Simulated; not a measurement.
MoS

The calculation's input:

```
crystal:
  lattice:
    - [0.0, 2.972379626, 2.972379626]
    - [5.9447592519, 2.972379626, 2.972379626]
    - [5.9447592519, 5.9447592519, 0.0]
  atoms:
    - { symbol: Mo, position: [1.0, 0.0, 0.0], spin: 2.0 }
    - { symbol: S, position: [0.25, 0.25, 0.0] }
    - { symbol: Mo, position: [1.0, 0.0, 0.5], spin: -2.0 }
    - { symbol: S, position: [0.25, 0.25, 0.5] }
basis:
  ecutwfc: 500
kpoints:
  mp_grid: { grid: [12, 12, 6] }
hamiltonian:
  xc: r2scan
  hubbard: { sites: [{ species: Mo, l: d, u_eff: 4.38 }] }
scf:
  occupations: { method: gaussian, width: 0.1 }
output:
  forces: true
  stress: true
  eigenvalues: true
  populations: true
  write_density: true
  write_potential: true
  elf: true
  volumetric_format: npy
magnetization:
  spin_polarized: true
```

Command:

```sh
dft run input.yaml --threads 1 --pin off --max-ram 2560MiB --backend cpu --events-out ev --progress --plain --runs-dir out
```

Below, planes, directions and counts refer to the cell of the magnetic structure (a = 4.20 Å, b = 4.20 Å, c = 5.94 Å, α = 90.00°, β = 90.00°, γ = 90.00°).

Space group F-43m (the run itself found P-4m2); started from the zinc blende prototype, which need not be the ambient phase; computed pressure about −2 GPa in this cell; the SCF solution may not be the lowest one; Hubbard U of 4.38 eV on Mo d only; the program warned that a lower state may break the symmetry and another magnetic order may lie lower; spin-polarised.

Theory: DFT r2SCAN+U, scalar-relativistic, plane waves, PAW.

> What will maps of the valence pseudo-density, electron localisation function and spin density show?

Mo–S (2.57 Å): ρ is about 0.42 e/Å³ halfway; the ELF peaks at about 0.90 in the valence shell of S, 0.8 Å from its nucleus, and is about 0.35 at the midpoint.
The largest spin moments sit on Mo: +2.9 μB and −2.9 μB in one cell of 4 atoms: antiferromagnetic in this solution, which needn't be the ground state, with some nearest magnetic neighbours parallel and some opposed. The cell of the calculation (4 atoms) carries 0.0 μB of net spin moment.

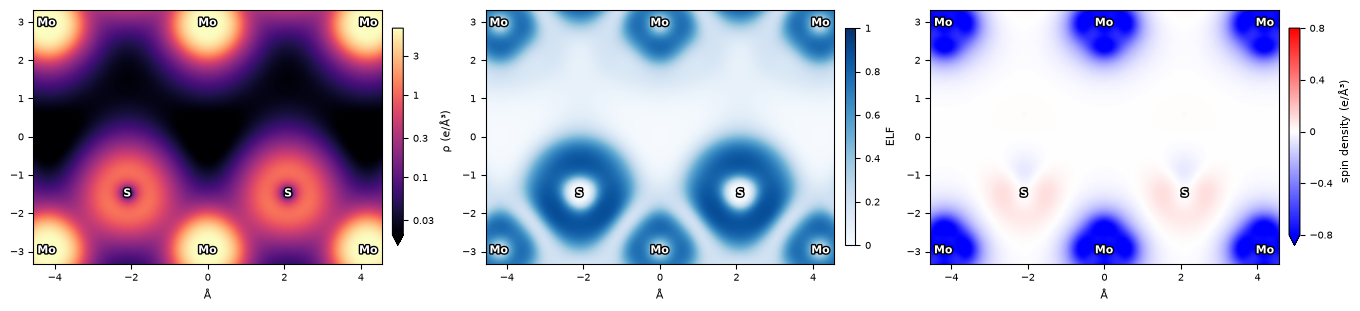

Computed valence pseudo-density, electron localisation function and spin density on the (100) plane of the cell of the magnetic structure, in this order. 

Timing: the r2SCAN+U single point behind this (4 atoms in its input) took 1.7 min of wall time on one thread of Intel Xeon 6975P-C (Granite Rapids), with a peak memory of 1.6 GiB. The host was shared with other jobs. The program was a development build.
